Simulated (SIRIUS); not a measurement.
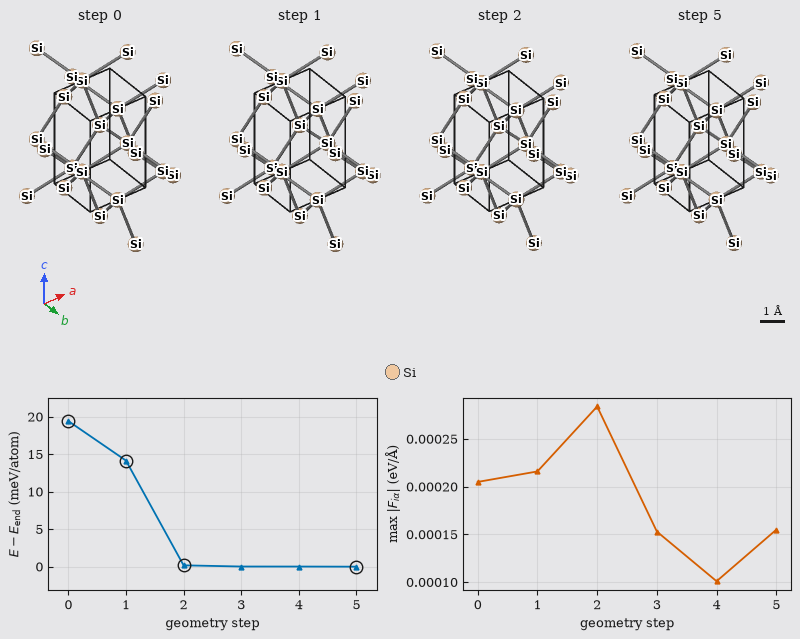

Frames of a relaxation of solid Si (a generated structure, set up in P6_422), marked on the history of the run. Style: ball-and-stick. Shown: the cell of the calculation, from a free direction.

The run lets cell and atoms move.

Computed with Kohn-Sham DFT of a periodic cell, revPBE with D3(BJ), dojo-sr-PBE-0.4.1-standard (SIRIUS 7.10.0). (plane-wave cutoff 489.8 eV; k-point mesh 6 × 6 × 5; occupations fermi-dirac; smearing width 0.05 eV; target pressure 0 GPa; optimiser BFGS; no spin polarisation)

Describe the path.

Answer. After 5 geometry steps the energy has fallen by 19.4 meV per atom. Largest force component: 0.0002 eV/Å at the start, 0.00015 eV/Å at the end. Pressure: −5.57 GPa at the start and 0.07 GPa at the end. No atom moves by more than 0.005 Å relative to the cell. Cell: a = b 3.906 → 3.829 Å (−2.0 %), c 4.117 → 4.030 Å (−2.1 %). Volume −5.9 %. Some distances before and after: Si–Si 2.387 → 2.339 Å. The space group stays P6_422 (No. 181). From step 0 to 1: volume −0.9 %, energy −5.3 meV per atom. From step 1 to 2: volume −5.5 %, energy −14.0 meV per atom. From step 2 to 5: volume +0.4 %, energy −0.2 meV per atom.

| step | E − E(0), meV/atom | largest force component, eV/Å | pressure, GPa | volume, Å³/atom |
| --- | --- | --- | --- | --- |
| 0 | 0.00 | 0.0002 | -5.57 | 18.129 |
| 1 | -5.27 | 0.0002 | -4.85 | 17.966 |
| 2 | -19.25 | 0.0003 | 0.53 | 16.984 |
| 3 | -19.41 | 0.0002 | -0.03 | 17.074 |
| 4 | -19.41 | 0.0001 | -0.01 | 17.070 |
| 5 | -19.43 | 0.0002 | 0.07 | 17.056 |

The revPBE+D3(BJ) cell relaxation behind this (3 atoms in its input) took 1.8 min on one thread of Arm Neoverse V2. The host was shared with other jobs, which can slow a run.
